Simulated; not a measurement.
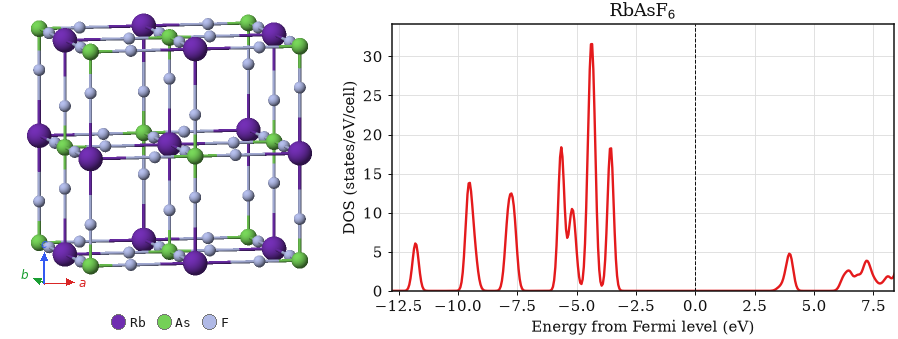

Density of states, beside the structure. Energies are counted from the Fermi level. The curve is built from the levels of the k mesh with Gaussians 0.3 eV wide, which also blur the band edges.

System: RbAsF$_{6}$, space group Fm-3m (No. 225), 8 atoms in the cell, MgZrF6-225 type type.

Method: DFT, r2SCAN+rVV10, plane waves, PAW, no spin polarisation, 6×6×6 k mesh, 500 eV cutoff, Fermi-Dirac smearing of 0.03 eV.

Question: Metal or insulator, going by the density of states?

Answer: There is a gap; over the k points computed it is 6.91 eV (direct among those points).

Question: Where is the tallest peak of the filled states in the window?

Answer: Within the window shown, the tallest peak of the filled states lies 0.8 eV under the valence-band top, at about 32 states per eV and cell.

Question: How wide is the upper valence band?

Answer: The upper group of valence states starts about 2.2 eV under the valence-band top (which lies at −3.5 eV on this axis), with a gap beneath it; it holds about 28 electrons a cell.

Cost: the r2SCAN+rVV10 single point behind this (8 atoms in its input) needed 9.9 s (wall time) on 4 threads of Intel Xeon Platinum 8259CL (Skylake/Cascade Lake). The host was shared, so the time is rough. The program was a development build.
